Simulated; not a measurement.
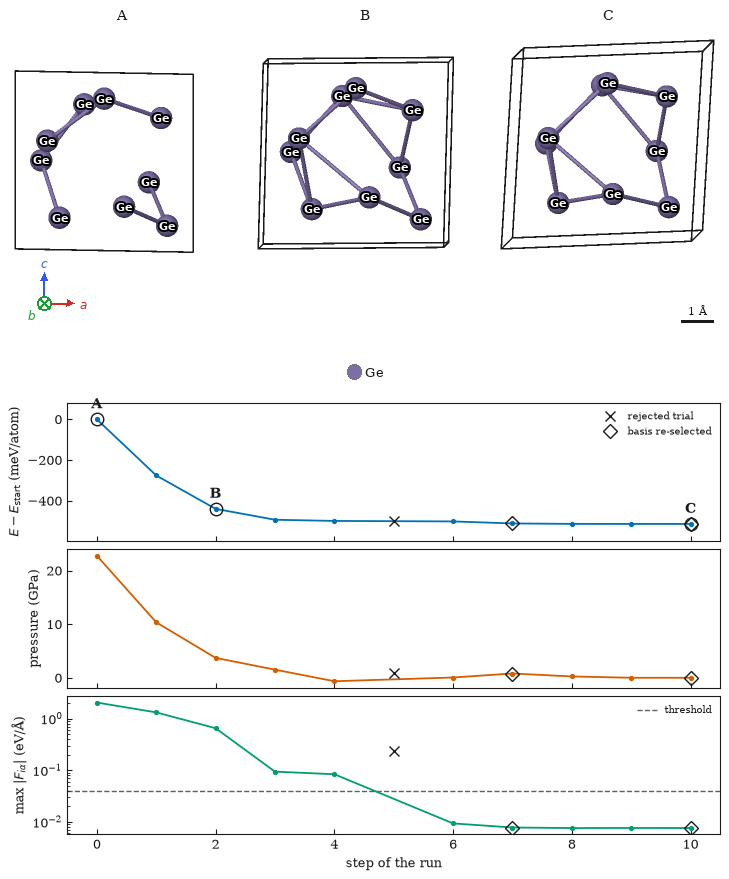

Frames of a relaxation of solid Ge (a generated structure, set up in R32) (coarse preliminary run), marked on the history of the run. A ball-and-stick model of the cell of the calculation, seen along the b axis.

Computed with DFT PBE, scalar-relativistic, plane waves, PAW.

The input:
```yaml
crystal:
  lattice:
    - [3.9928576, 2.30527741, 3.17069688]
    - [-3.9928576, 2.30527741, 3.17069688]
    - [0.0, -4.61055482, 3.17069688]
  atoms:
    - { symbol: Ge, position: [0.75126141, 0.82003198, 0.38823867] }
    - { symbol: Ge, position: [0.38823867, 0.75126141, 0.82003198] }
    - { symbol: Ge, position: [0.82003198, 0.38823867, 0.75126141] }
    - { symbol: Ge, position: [0.61176133, 0.17996802, 0.24873859] }
    - { symbol: Ge, position: [0.17996802, 0.24873859, 0.61176133] }
    - { symbol: Ge, position: [0.24873859, 0.61176133, 0.17996802] }
    - { symbol: Ge, position: [0.14605396, 0.85394604, 0.5] }
    - { symbol: Ge, position: [0.5, 0.14605396, 0.85394604] }
    - { symbol: Ge, position: [0.85394604, 0.5, 0.14605396] }
basis:
  ecutwfc: 420
kpoints:
  mp_grid: { grid: [3, 3, 3] }
hamiltonian:
  xc: pbe
scf:
  occupations: { method: gaussian, width: 0.1 }
  lower_state_search: "off"
output:
  forces: true
  stress: true
  eigenvalues: true
relax:
  adjacent_minimum: "off"
  f_tol: 0.04
  max_steps: 70
  cell: { stress_tol: 0.4 }
```

Run as
```bash
dft run input.yaml --threads 1 --pin off --max-ram 2560MiB --backend cpu --events-out ev --progress --plain --runs-dir out
```

**What happens along the run?**

The largest moves relative to the cell, 0.32 Å, are those of Ge1, Ge2, Ge3, Ge4, Ge5 and Ge6. Ge6 goes roughly along [0 −3 1]. The volume changes by +20.8 %, with a = b = c 5.596 → 5.987 Å (+7.0 %), α 91.1° → 84.2°, β 91.1° → 84.2°, γ 91.1° → 84.2°. Among the contacts that change: Ge1–Ge2 3.209 → 2.707 Å, Ge1–Ge4 2.317 → 2.705 Å, Ge1–Ge7 2.288 → 2.570 Å, Ge1–Ge9 2.313 → 2.577 Å. Among the angles between lasting bonds that change: Ge1–Ge4–Ge9 124.4° → 113.9°, Ge3–Ge9–Ge6 101.9° → 109.4°, Ge8–Ge4–Ge9 87.5° → 94.8°. The space group stays R32 (No. 155). Over 7 accepted moves (10 points after the start) the energy falls by 513 meV per atom. Largest force component: 2 eV/Å at the start, 0.0076 eV/Å at the end. The pressure goes from 22.80 to 0.03 GPa. The line search rejected the trial step at point 5 of the run, counted from 0. The SCF was repeated twice at an unchanged geometry on a basis and grid sized afresh for the cell, which shifted the energy by 9.9 meV per atom at most. Energy changes below include the shifts from bases selected anew. From step 0 to 2: Ge atoms move most (0.20 Å), volume +12.7 %, energy −439 meV per atom. From step 2 to 10: Ge atoms move most (0.18 Å), volume +7.2 %, energy −74.1 meV per atom.

```csv
step,"E − E(0), meV/atom","largest force component, eV/Å","pressure, GPa","volume, Å³/atom",note
0,0.00,2.0379,22.80,19.457,
1,-275.37,1.3130,10.37,21.139,
2,-439.26,0.6490,3.74,21.935,
3,-492.78,0.0936,1.54,22.382,
4,-498.54,0.0834,-0.62,23.261,
5,-497.10,0.2339,0.98,23.069,rejected
6,-500.98,0.0093,0.08,23.153,
7,-510.93,0.0078,0.82,23.153,"same geometry, new basis"
8,-513.06,0.0076,0.28,23.392,
9,-513.32,0.0076,0.03,23.505,
10,-513.38,0.0076,0.03,23.505,"same geometry, new basis"
```

Limits of the set-up: the k-point mesh may be coarse for a cell with partly filled bands.

The PBE cell relaxation behind this (9 atoms in its input) needed 2.2 min (wall time) on one thread of Arm Neoverse V1, with a peak memory of 0.44 GiB. The host was shared, so the time is rough. The program was a development build.
